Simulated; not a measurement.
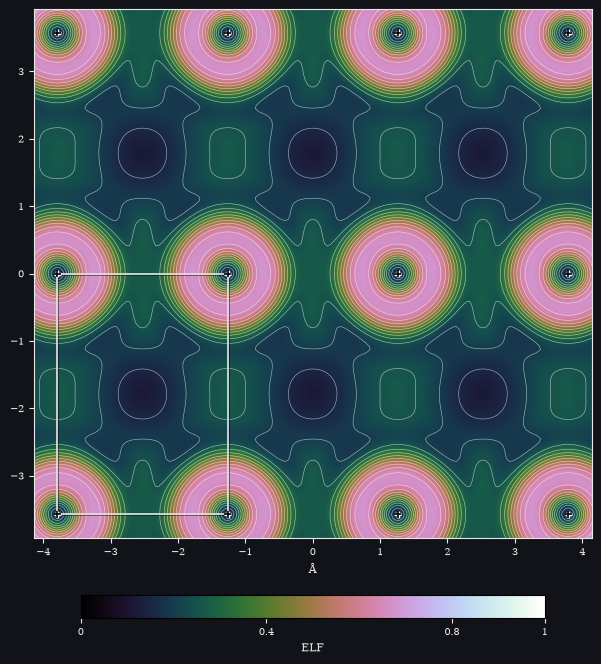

The electron localisation function on a plane through atoms (crosses mark nuclei in the plane).

Computed with an electronic-structure code, DFT, RPBE, plane waves (420 eV) with PAW, scalar-relativistic.

Candidates:
A. Te, a = 4.88 Å, b = 4.88 Å, c = 4.88 Å, α = 90.00°, β = 90.00°, γ = 90.00°. Space group Fm-3m; set up as Te, fcc; a generated structure, not necessarily the stable one.
B. Ru, a = 2.53 Å, b = 2.53 Å, c = 2.53 Å, α = 90.00°, β = 90.00°, γ = 90.00°. Space group Pm-3m; set up as Ru, simple cubic; a generated structure, not necessarily the stable one; a base cell at its own volume; computed without spin polarisation.

Question: Which system is this?

Answer: Candidate B: Ru on the (011) plane of the conventional cell, which holds Ru. Ru–Ru (2.53 Å): the ELF is about 0.25 at the midpoint (no shared electron pair shows on this line).

Run times: of two timed runs behind this, the shorter took 1.5 s of wall time and the longer 1.8 s, on 2 threads of Intel Xeon Platinum 8259CL (Skylake/Cascade Lake) or Intel Xeon Platinum 8375C (Ice Lake). The hosts were shared, so the times are rough. The program was a development build.
